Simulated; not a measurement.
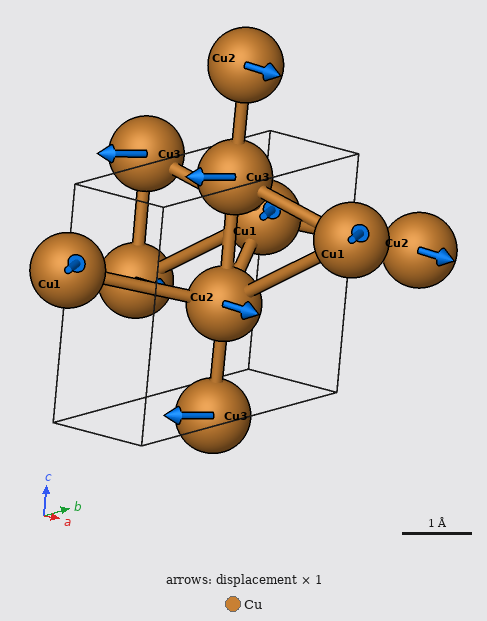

A relaxation of crystalline Cu (built on the random type) (coarse preliminary run). The starting structure is drawn; blue arrows show the displacements (the part carried along by the change of the cell is left out), at their true length.

Style: ball-and-stick. Shown: the cell of the calculation, slightly off an axis.

Case: random cell without symmetry.

These are results of DFT PBE, scalar-relativistic, plane waves, PAW, not measurements.

Input
```yaml
crystal:
  lattice:
    - [3.2912143951, 0.0, 0.0]
    - [-0.9234885466, 3.537241886, 0.0]
    - [0.8120575218, 0.5433537704, 3.551784325]
  atoms:
    - { symbol: Cu, position: [0.4407252968, 0.7937067373, 0.7277421158] }
    - { symbol: Cu, position: [0.7155440028, 0.4996025474, 0.4563508236] }
    - { symbol: Cu, position: [0.6868230745, 0.5092111155, 0.9824336818] }
basis:
  ecutwfc: 420
kpoints:
  mp_grid: { grid: [6, 6, 6] }
hamiltonian:
  xc: pbe
scf:
  occupations: { method: gaussian, width: 0.1 }
  lower_state_search: "off"
output:
  forces: true
  stress: true
  eigenvalues: true
relax:
  adjacent_minimum: "off"
  f_tol: 0.04
  max_steps: 70
  cell: { stress_tol: 0.4 }
```

Q: Describe the change and its energy.

A: The largest move relative to the cell is that of Cu3, 0.79 Å along [−1 −3 1]. The drawn cell changes as follows: a 3.291 → 2.611 Å (−20.7 %), b 3.656 → 3.564 Å (−2.5 %), c 3.684 → 4.450 Å (+20.8 %), α 85.0° → 66.4°, β 77.3° → 72.9°, γ 104.6° → 90.0°; the volume changes by −13.1 %. Near-neighbour distances that change, for instance: Cu2–Cu3 4.165 → 2.557 Å, Cu1–Cu2 4.132 → 2.557 Å, Cu1–Cu3 4.069 → 2.557 Å, Cu2–Cu3 (another image) 3.976 → 2.557 Å. New near contacts form: Cu1–Cu2 (4.13 → 2.56 Å), Cu1–Cu3 (3.43 → 2.57 Å), Cu1–Cu3 (4.07 → 2.56 Å), Cu2–Cu3 (3.28 → 2.56 Å). Among the angles between lasting bonds that change: Cu2–Cu1–Cu3 119.6° → 180.0°, Cu2–Cu3–Cu2 173.3° → 120.2°, Cu1–Cu2–Cu3 127.9° → 180.0°. The space group (tolerance 0.01 Å) goes from P1 (No. 1) to Immm (No. 71). The energy falls by 3387 meV per atom in 14 accepted moves (16 points after the start). Largest force component: 14 eV/Å at the start, 0.00036 eV/Å at the end. Pressure: 95.63 GPa at the start and 0.08 GPa at the end. The SCF was repeated twice at an unchanged geometry on a basis and grid sized afresh for the cell, which shifted the energy by 26.9 meV per atom at most. The run took of the order of 2.3 core-minutes on a shared host.
